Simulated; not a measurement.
**Al2O3: geometry relaxation**

System: Al2O3 (P6/mmm, 5 atoms in the cell).
Method: DFT PBE, scalar-relativistic, plane waves, PAW, no spin polarisation.

The structure was made by a generator, so it may or may not be a known phase. Figures and captions count atoms from 1; the log counts them from 0 in places.

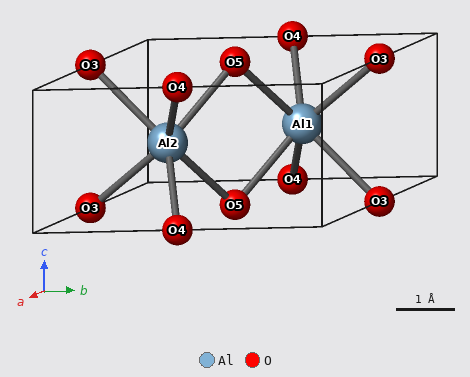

Figure 1. The starting structure (ball-and-stick view of the cell of the calculation, seen slightly off an axis; atoms are numbered from 1 in the order of the input). Near neighbours in the crystal (not all of them lie inside the picture): Al has 2 Al at 2.53 Å and 6 O at 1.93 Å; O has 4 Al at 1.93 Å.

Input
```yaml
crystal:
  lattice:
    - [5.0555890303, 0.0, 0.0]
    - [-2.5277945151, 4.3782685313, 0.0]
    - [0.0, 0.0, 2.5287867548]
  atoms:
    - { symbol: Al, position: [0.3333333333, 0.6666666667, 0.5] }
    - { symbol: Al, position: [0.6666666667, 0.3333333333, 0.5] }
    - { symbol: O, position: [0.5, 0.0, 0.0] }
    - { symbol: O, position: [0.0, 0.5, 0.0] }
    - { symbol: O, position: [0.5, 0.5, 0.0] }
basis:
  ecutwfc: 420
kpoints:
  mp_grid: { grid: [6, 6, 10] }
hamiltonian:
  xc: pbe
scf:
  occupations: { method: gaussian, width: 0.02 }
output:
  forces: true
  stress: true
  eigenvalues: true
  write_density: true
  write_potential: true
  elf: true
  volumetric_format: npy
relax:
  adjacent_minimum: "off"
  f_tol: 0.01
  max_steps: 80
  cell: { stress_tol: 0.05 }
```

Hardware: 1 thread of Arm Neoverse V2, 24 GiB of memory available, shared host.

Command:
```bash
dft run input.yaml --threads 1 --pin off --max-ram 2048MiB --backend cpu --events-out ev --progress --plain --runs-dir out
```

What the program printed
```
Engine: dft, aarch64-unknown-linux-gnu
Pseudopotentials: kind: paw
Pseudopotential: Al, paw, valence charge 3, recommended cutoff 420 eV (normal), Al.paw
Pseudopotential: O, paw, valence charge 6, recommended cutoff 420 eV (normal), O.paw
Functional definition: PBE
  parameter kappa = 0.804
  parameter beta = 0.06672455060314922
  exchange = pbe_x(kappa = kappa, mu = beta*pi^2/3)
  correlation = pbe_c(beta = beta)
Crystal: 5 atoms, lattice volume = 55.974 Å³
Basis set: ecut = 420 eV, 1095 PW (Γ), exchange–correlation on 72×72×36 points (8 copies of the dense FFT grid, shifted against one another)
Bands: 17, of which v1, the nominal top of the filled ones, is band 12 counted from 1 (11 counted from 0)
Symmetry: 24 space group operations
Space group: P6/mmm (ITA 191), of the structure as read, at distance tolerance 3.8e-5 Å
k-points: 42 of 360
Non-local potential: Al, projectors of the file, l = 0: 2, l = 1: 2, l = 2: 1
Non-local potential: O, projectors of the file, l = 0: 2, l = 1: 2, l = 2: 1
PAW form: soft (Blöchl's): semilocal exchange-correlation on the pseudo side does not see the compensation charge
PAW one-centre angular grid: Al, 110 points (default); XC on 64 Gauss nodes
PAW one-centre angular grid: O, 110 points (default); XC on 64 Gauss nodes
Initial density: superposition of atomic densities (neutral atoms: chi_scale 0, normalization atom), corrected by the library's trained network
Initial wavefunctions: pseudopotential atomic-orbital guess
Functional: x = pbe(κ = 0.804, μ = 0.2195149727645171), c = pbe(β = 0.06672455060314922)
SCF iter   1: F=—  HF=-2783.017450 eV  |F-HF|=—  |Δ(HF+E_count)|=         —  Δρ=2.78e-3  dr2=3.66e-3  ethr=1.77e-3  ⟨swp⟩=6.6  Hψ=4415  notcnv=0
preconditioner: auto → none  [insulator: Δε(μ)=3.558 eV  Ē_g=15.843 eV  σ=0.020 eV  W_gap=1.00  n_scr=6 (ndim 8)  ℏωp=24.3 eV  f_vac=0.142  D(μ)=0.00/eV (n_scr^D=0)  ε∞_Penn≈3.4]
SCF iter   2: F=—  HF=-2783.020830 eV  |F-HF|=—  |Δ(HF+E_count)|=   3.38e-3  Δρ=1.64e-3  dr2=8.76e-4  ethr=1.52e-5  ⟨swp⟩=2.9  Hψ=1783  notcnv=0  defer=42
SCF iter   3: F=—  HF=-2783.021716 eV  |F-HF|=—  |Δ(HF+E_count)|=   8.86e-4  Δρ=6.17e-4  dr2=1.56e-4  ethr=3.65e-6  ⟨swp⟩=2.5  Hψ=1233  notcnv=0  defer=42
SCF iter   4: F=—  HF=-2783.022188 eV  |F-HF|=—  |Δ(HF+E_count)|=   4.72e-4  Δρ=2.01e-4  dr2=1.74e-5  ethr=6.50e-7  ⟨swp⟩=2.6  Hψ=1223  notcnv=0  defer=42
SCF iter   5: F=—  HF=-2783.022155 eV  |F-HF|=—  |Δ(HF+E_count)|=   3.34e-5  Δρ=3.39e-5  dr2=4.56e-7  ethr=7.26e-8  ⟨swp⟩=2.3  Hψ=1225  notcnv=0  defer=42
SCF iter   6: F=-2783.022156 eV  HF=-2783.022156 eV  |F-HF|=1.22e-8  |Δ(HF+E_count)|=   1.47e-6  Δρ=2.60e-6  dr2=2.51e-9  ethr=4.17e-10  ⟨swp⟩=14.2  Hψ=5919  notcnv=0
SCF 1 converged in 6 iterations: F = -2783.022156 eV  dr2 = 2.51e-9
  greatest PAW one-centre occupation: 0.860 electrons in one spin orbital (limit 2), on the O atom at site 3 (counted from 0), in its partial waves of l = 0
relax step   1: F+E_penalty+E_count = -2783.02215635 eV  Δ(F+E_penalty+E_count) = +0.000e0 eV  max|allowed force component| = 2.405e-17 eV/Å  Δτ_max = 0.0000 Å  P = +0.061 GPa  Ω = 55.974 Å³  (6 SCF iters, dr2 threshold 1.00e-7 eV, accepted)
Crystal: 5 atoms, lattice volume = 55.993 Å³
Initial density: handed on by an earlier stage of this run
Initial wavefunctions: those handed on with the density
iter 1 solved again at ethr=7.29e-9 eV; its pass at ethr=3.10e-3 eV (dr2=1.75e-6 eV) is discarded
SCF iter   1: F=—  HF=-2783.022165 eV  |F-HF|=—  |Δ(HF+E_count)|=         —  Δρ=8.63e-5  dr2=2.32e-6  ethr=7.29e-9  ⟨swp⟩=3.3  Hψ=4594  notcnv=0
preconditioner: auto → none  [insulator: Δε(μ)=3.580 eV  Ē_g=15.837 eV  σ=0.020 eV  W_gap=1.00  n_scr=6 (ndim 8)  ℏωp=24.3 eV  f_vac=0.143  D(μ)=0.00/eV (n_scr^D=0)  ε∞_Penn≈3.4]
SCF iter   2: F=—  HF=-2783.022081 eV  |F-HF|=—  |Δ(HF+E_count)|=   8.43e-5  Δρ=4.15e-5  dr2=3.18e-7  ethr=7.29e-9  ⟨swp⟩=2.0  Hψ=1194  notcnv=0
SCF iter   3: F=—  HF=-2783.022080 eV  |F-HF|=—  |Δ(HF+E_count)|=   3.42e-8  Δρ=1.69e-5  dr2=5.80e-8  ethr=1.33e-9  ⟨swp⟩=2.1  Hψ=1115  notcnv=0
SCF iter   4: F=-2783.022080 eV  HF=-2783.022080 eV  |F-HF|=7.48e-10  |Δ(HF+E_count)|=   7.93e-9  Δρ=2.21e-6  dr2=8.99e-10  ethr=1.75e-10  ⟨swp⟩=8.4  Hψ=4383  notcnv=0
SCF 2 converged in 4 iterations: F = -2783.022080 eV  dr2 = 8.99e-10
  greatest PAW one-centre occupation: 0.860 electrons in one spin orbital (limit 2), on the O atom at site 2 (counted from 0), in its partial waves of l = 0
relax step   2: F+E_penalty+E_count = -2783.02208049 eV  Δ(F+E_penalty+E_count) = +7.586e-5 eV  max|allowed force component| = 3.701e-17 eV/Å  Δτ_max = 0.0000 Å  P = +0.026 GPa  Ω = 55.993 Å³  energy of the carried Pulay correction = -8.528e-5 eV  (4 SCF iters, dr2 threshold 4.20e-8 eV, accepted)
Crystal: 5 atoms, lattice volume = 55.991 Å³
iter 1 solved again at ethr=1.46e-10 eV; its pass at ethr=3.10e-3 eV (dr2=3.52e-8 eV) is discarded
SCF iter   1: F=—  HF=-2783.022177 eV  |F-HF|=—  |Δ(HF+E_count)|=         —  Δρ=2.23e-5  dr2=7.93e-8  ethr=1.46e-10  ⟨swp⟩=3.1  Hψ=4790  notcnv=0
preconditioner: auto → none  [insulator: Δε(μ)=3.579 eV  Ē_g=15.837 eV  σ=0.020 eV  W_gap=1.00  n_scr=6 (ndim 8)  ℏωp=24.3 eV  f_vac=0.143  D(μ)=0.00/eV (n_scr^D=0)  ε∞_Penn≈3.4]
SCF iter   2: F=-2783.022093 eV  HF=-2783.022093 eV  |F-HF|=6.14e-9  |Δ(HF+E_count)|=   8.39e-5  Δρ=1.11e-5  dr2=1.79e-8  ethr=1.46e-10  ⟨swp⟩=6.4  Hψ=4487  notcnv=0
SCF 3 converged in 2 iterations: F = -2783.022093 eV  dr2 = 1.79e-8
  greatest PAW one-centre occupation: 0.860 electrons in one spin orbital (limit 2), on the O atom at site 4 (counted from 0), in its partial waves of l = 0
relax step   3: F+E_penalty+E_count = -2783.02209268 eV  Δ(F+E_penalty+E_count) = -1.218e-5 eV  max|allowed force component| = 2.220e-17 eV/Å  Δτ_max = 0.0000 Å  P = +0.023 GPa  Ω = 55.991 Å³  energy of the carried Pulay correction = -7.641e-5 eV  (2 SCF iters, dr2 threshold 3.58e-8 eV, accepted)
Initial wavefunctions: pseudopotential atomic-orbital guess (no wavefunctions were taken with the density)
iter 1 solved again at ethr=1.09e-7 eV; its pass at ethr=3.10e-3 eV (dr2=2.63e-5 eV) is discarded
SCF iter   1: F=—  HF=-2783.022222 eV  |F-HF|=—  |Δ(HF+E_count)|=         —  Δρ=1.00e-5  dr2=1.31e-8  ethr=1.09e-7  ⟨swp⟩=3.2  Hψ=6536  notcnv=0
SCF iter   2: F=—  HF=-2783.022138 eV  |F-HF|=—  |Δ(HF+E_count)|=   8.36e-5  Δρ=5.25e-6  dr2=3.36e-9  ethr=5.45e-11  ⟨swp⟩=3.0  Hψ=1477  notcnv=0
SCF iter   3: F=—  HF=-2783.022138 eV  |F-HF|=—  |Δ(HF+E_count)|=   1.14e-9  Δρ=1.22e-6  dr2=5.96e-10  ethr=1.40e-11  ⟨swp⟩=2.2  Hψ=1185  notcnv=0
SCF iter   4: F=—  HF=-2783.022138 eV  |F-HF|=—  |Δ(HF+E_count)|=  8.55e-11  Δρ=4.68e-7  dr2=6.67e-11  ethr=2.48e-12  ⟨swp⟩=2.0  Hψ=1158  notcnv=0
SCF iter   5: F=-2783.022138 eV  HF=-2783.022138 eV  |F-HF|=5.46e-12  |Δ(HF+E_count)|=  6.37e-12  Δρ=1.68e-7  dr2=7.99e-12  ethr=1.00e-12  ⟨swp⟩=6.5  Hψ=3514  notcnv=0
SCF 4 converged in 5 iterations: F = -2783.022138 eV  dr2 = 7.99e-12
relax step   4: F+E_penalty+E_count = -2783.02213832 eV  Δ(F+E_penalty+E_count) = -4.565e-5 eV  max|allowed force component| = 3.146e-17 eV/Å  Δτ_max = 0.0000 Å  P = +0.025 GPa  Ω = 55.991 Å³  stress off target by 3.59e-2 GPa  SCF on the basis re-selected at this cell (its energy is not comparable with the rows above)  (5 SCF iters)
```

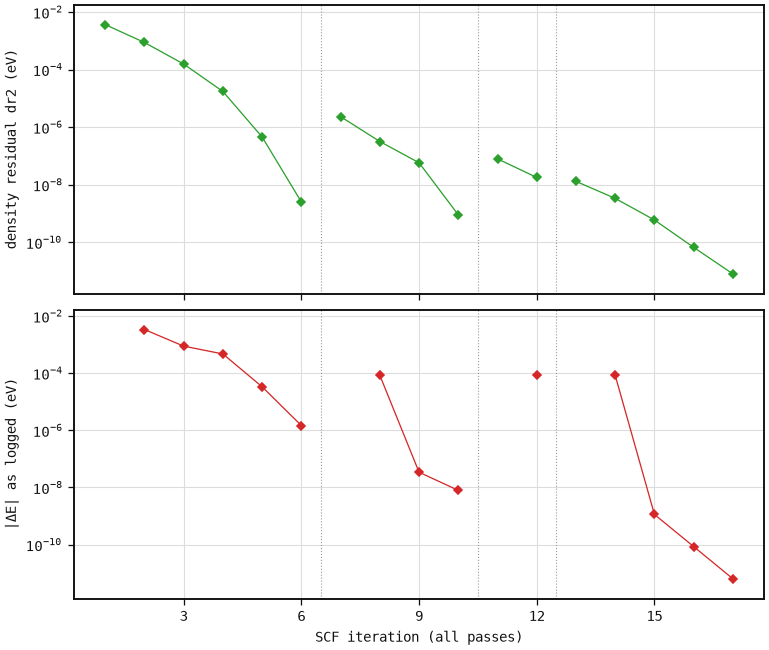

Figure 2. Convergence of the self-consistent field: density residual dr2 and size of the energy change against the SCF iteration. The dotted lines part the SCF passes of the relaxation: geometry steps, rejected trials and re-solves on a re-selected basis. The passes take 6, 4, 2 and 5 iterations.

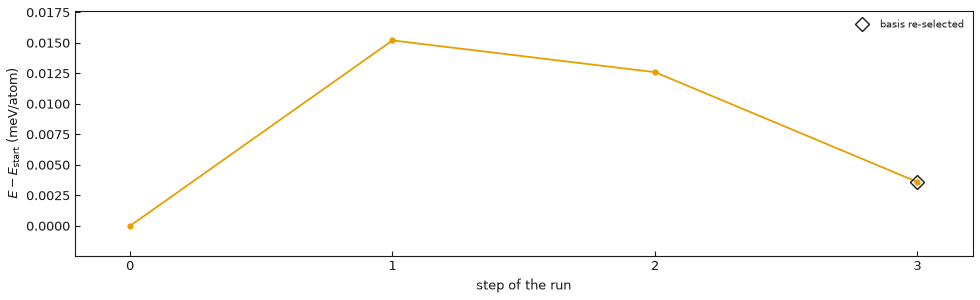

Figure 3. Progress of the relaxation, step by step (the first geometry is step 0 here and step 1 in the log). The atoms keep their places relative to the cell (all moves are under 0.005 Å). The space group stays P6/mmm (No. 191). After 2 geometry steps the energy has risen by next to nothing (0.0 meV per atom). All forces vanish by symmetry, so only the cell relaxes. The pressure goes from 0.06 to 0.03 GPa. A last SCF at the same geometry on a re-selected plane-wave basis shifts the energy by next to nothing (0.0 meV per atom). (Atoms are counted from 1 in the order of the input.)

```
basis re-selected at this cell: Δ(F+E_penalty+E_count) = -4.565e-5 eV, ΔP = +0.002 GPa vs the last step (what re-selecting the basis moved, of the pressure what is left beyond the Pulay correction that the steps carried, after the strain that the cell walked since its last selection, with what the two solves' SCF thresholds leave and, on support functions, any second-order correction that the steps lacked; it is no measure of the basis error at this ecutwfc). This SCF's stress stands 3.59e-2 GPa from its target on what of the cell is left free (relax.cell.stress_tol is 5.00e-2 GPa) and its largest allowed force component is 3.15e-17 eV/Å (relax.f_tol is 1.00e-2 eV/Å): within both
SCF converged after 5 iterations
Free energy (F): -2783.022138 eV
Harris-Foulkes:  -2783.022138 eV  (|F-HF|=5.46e-12)
Internal energy: -2783.022138 eV  (E = F + TS)
E sigma→0 (E₀):  -2783.022138 eV
Fermi energy:    7.364895 eV
--- Per-component energies (eV) ---
  E_band       = -42.810358
  E_kinetic    = 589.077995
  E_local      = -1436.505395  (includes V_loc(G=0)·N_el)
  E_nonlocal   = 161.154244
  E_hartree    = 553.228409
  E_xc         = -305.633973
  E_vxc        = -346.968477  (∫ρ·V_xc dr)
  E_paw        = -1410.204798  (= ΣΔE_a)
  E_vpaw       = -116.033075  (= ΣTr[D̂ρ^β])
  E_aug_tail   = 0.007584  (compensation charges beyond the density's cutoff)
  E_ewald      = -934.146202
  E_smearing   = -0.000000  (= −TS)
  E_closure    = -0.000000  (closes the sum)
  Σ components = -2783.022138   (vs F -2783.022138, Δ=0.00e0)
--- Forces (eV/Å), atoms counted from 1 ---
  atom   1  Al     0.00000000    -0.00000000     0.00000000
  atom   2  Al    -0.00000000     0.00000000     0.00000000
  atom   3  O      0.00000000     0.00000000     0.00000000
  atom   4  O     -0.00000000    -0.00000000     0.00000000
  atom   5  O     -0.00000000     0.00000000     0.00000000
  max |Σ_I F_I| component: 9.25e-18 eV/Å
--- Stress (GPa, compression-positive) ---
        0.019551       0.000000       0.000000
        0.000000       0.019551       0.000000
        0.000000       0.000000       0.035899
  P = ⅓ Tr σ = 0.0250 GPa (0.250 kbar)
--- Band table (eV; the first three rows and the last of 42) ---
  k-point 0: bands = ["-14.4041", "-12.3743", "-12.3743", "-3.5627", "0.4987", "0.4987", "3.4715", "3.9071", "3.9071", "4.2412", "4.2412", "4.9510", "9.1545", "12.5592", "14.4801", "14.4801", "16.6685"]
  k-point 1: bands = ["-14.2849", "-12.2843", "-12.2843", "-3.4295", "0.6079", "0.6079", "2.6411", "3.6973", "3.6973", "3.9660", "3.9660", "5.0068", "9.7145", "12.7678", "14.8942", "14.8942", "16.5056"]
  k-point 2: bands = ["-13.9523", "-12.0355", "-12.0355", "-3.0600", "0.9092", "0.9092", "0.9281", "2.4398", "2.4398", "4.1298", "4.1298", "5.1564", "10.8456", "13.3293", "14.6424", "15.5254", "15.5254"]
  k-point 41: bands = ["-12.1691", "-12.1691", "-11.2894", "-1.5505", "-1.5505", "-0.3649", "0.2960", "0.2960", "3.0577", "3.1260", "4.4335", "4.4335", "12.1814", "13.1599", "13.1599", "15.6932", "15.6932"]
--- Relaxed structure (3 steps of the walk, 3 accepted, 1 SCFs on fresh bases) ---
  F+E_penalty+E_count = -2783.02213832 eV   max|allowed force component| = 3.146e-17 eV/Å   (the final SCF, on the basis selected at the relaxed cell)
  cell:  # Å, volume = 55.9910 Å³
    - [5.056746429506478, -2.8874085559407135e-11, 0.0]
    - [-2.5283732147282336, 4.379270868463303, 0.0]
    - [0.0, 0.0, 2.528397833329343]
  atoms:
    - { symbol: Al, position: [0.3333333333333334, 0.666666666666667, 0.5] }
    - { symbol: Al, position: [0.6666666666666669, 0.3333333333333334, 0.5] }
    - { symbol: O, position: [0.5, -4.0389678347315804e-28, 0.0] }
    - { symbol: O, position: [5.551115123125783e-17, 0.5, 0.0] }
    - { symbol: O, position: [0.5000000000000001, 0.5000000000000001, 0.0] }
```

Trajectory as extended XYZ (Å, eV, eV/Å), 4 frames, from step=1 to step=4
```
5
Lattice="5.0556 0.0000 0.0000 -2.5278 4.3783 0.0000 0.0000 0.0000 2.5288" Properties=species:S:1:pos:R:3:forces:R:3 step=1 energy=-2783.02216 pressure_GPa=0.06
Al    0.0000    2.9188    1.2644    0.0000   0.0000   0.0000
Al    2.5278    1.4594    1.2644    0.0000   0.0000   0.0000
O     2.5278    0.0000    0.0000    0.0000   0.0000   0.0000
O    -1.2639    2.1891    0.0000    0.0000   0.0000   0.0000
O     1.2639    2.1891    0.0000    0.0000   0.0000   0.0000
5
Lattice="5.0571 0.0000 0.0000 -2.5286 4.3796 0.0000 0.0000 0.0000 2.5281" Properties=species:S:1:pos:R:3:forces:R:3 step=2 energy=-2783.02208 pressure_GPa=0.03
Al    0.0000    2.9197    1.2640    0.0000   0.0000   0.0000
Al    2.5286    1.4599    1.2640    0.0000   0.0000   0.0000
O     2.5286    0.0000    0.0000    0.0000   0.0000   0.0000
O    -1.2643    2.1898    0.0000    0.0000   0.0000   0.0000
O     1.2643    2.1898    0.0000    0.0000   0.0000   0.0000
5
Lattice="5.0567 0.0000 0.0000 -2.5284 4.3793 0.0000 0.0000 0.0000 2.5284" Properties=species:S:1:pos:R:3:forces:R:3 step=3 energy=-2783.02209 pressure_GPa=0.02
Al    0.0000    2.9195    1.2642    0.0000   0.0000   0.0000
Al    2.5284    1.4598    1.2642    0.0000   0.0000   0.0000
O     2.5284    0.0000    0.0000    0.0000   0.0000   0.0000
O    -1.2642    2.1896    0.0000    0.0000   0.0000   0.0000
O     1.2642    2.1896    0.0000    0.0000   0.0000   0.0000
5
Lattice="5.0567 0.0000 0.0000 -2.5284 4.3793 0.0000 0.0000 0.0000 2.5284" Properties=species:S:1:pos:R:3:forces:R:3 step=4 energy=-2783.02214 pressure_GPa=0.03
Al    0.0000    2.9195    1.2642    0.0000   0.0000   0.0000
Al    2.5284    1.4598    1.2642    0.0000   0.0000   0.0000
O     2.5284    0.0000    0.0000    0.0000   0.0000   0.0000
O    -1.2642    2.1896    0.0000    0.0000   0.0000   0.0000
O     1.2642    2.1896    0.0000    0.0000   0.0000   0.0000
```

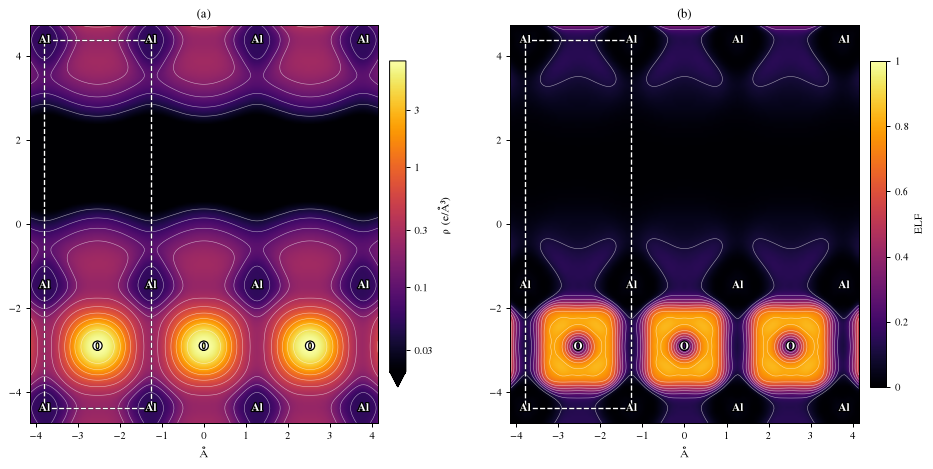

Figure 4. (a) valence charge density (pseudo); (b) electron localisation function on the (110) plane of the conventional cell. Atoms in the plane: Al and O. Al–O (1.93 Å): the density is about 0.54 e/Å³ at the midpoint; the ELF is about 0.75 at the midpoint. Al–Al (2.53 Å): the density is about 0.23 e/Å³ at the midpoint; the ELF is about 0.15 at the midpoint. The density dies away to nearly zero in the voids. In a PAW calculation such maps are meaningful between the atoms, not at the nuclei.

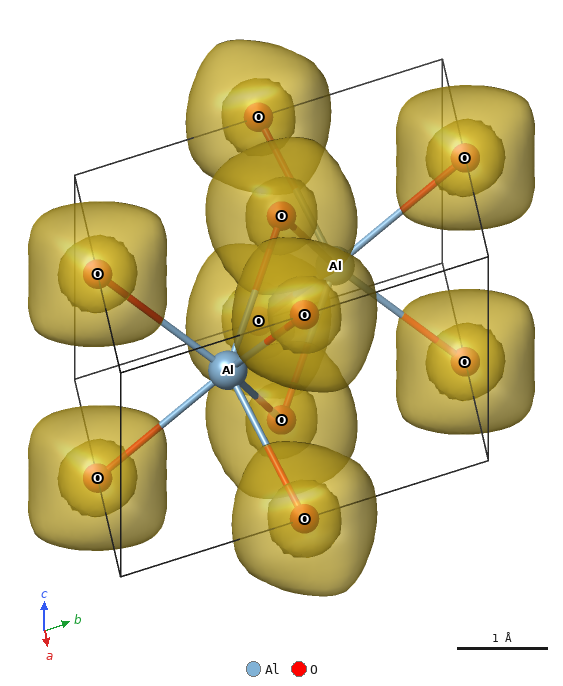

Figure 5. Isosurface of the electron localisation function at 0.75 (yellow), seen at an oblique angle. Core shells and regions of very low density are left out. Sticks mark near contacts. The outline is the cell set on symmetry axes. Values along some short contacts: Al–O (1.93 Å): the ELF is about 0.75 at the midpoint. Al–Al (2.53 Å): the ELF is about 0.15 at the midpoint.

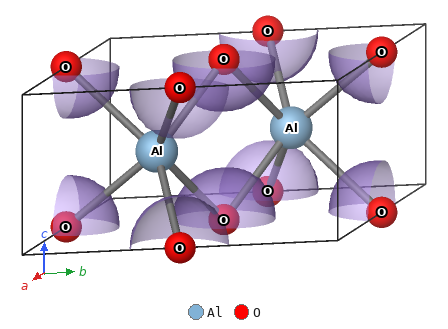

Figure 6. Isosurface of the valence pseudo-density at 0.8 e/Å³ (purple), seen slightly off an axis. Sticks mark near contacts. The outline is the cell set on symmetry axes. At this value the density breaks into separate islands; it holds about 65 % of the electrons treated as valence. It is pinched off along the Al–O (1.93 Å) and Al–Al (2.53 Å) contacts. On the grid the lowest density along these lines, outside the cores, is 0.44 e/Å³ (Al–O, 1.93 Å) and 0.21 e/Å³ (Al–Al, 2.53 Å).

Key numbers

```tsv
quantity	value
outcome	converged
space group (tolerance 0.01 Å)	P6/mmm (191)
electrons treated	24
free energy	−2783.0221 eV
Fermi energy	7.365 eV
gap on the k-point mesh	3.58 eV
pressure	0.03 GPa
final volume	55.99 Å³
largest force (length of the vector) at the end	under 0.001 eV/Å
final cell	a = 5.057 Å, b = 5.057 Å, c = 2.528 Å, α = 90.00°, β = 90.00°, γ = 120.00°
wall time	9 s
peak memory	0.33 GiB
```
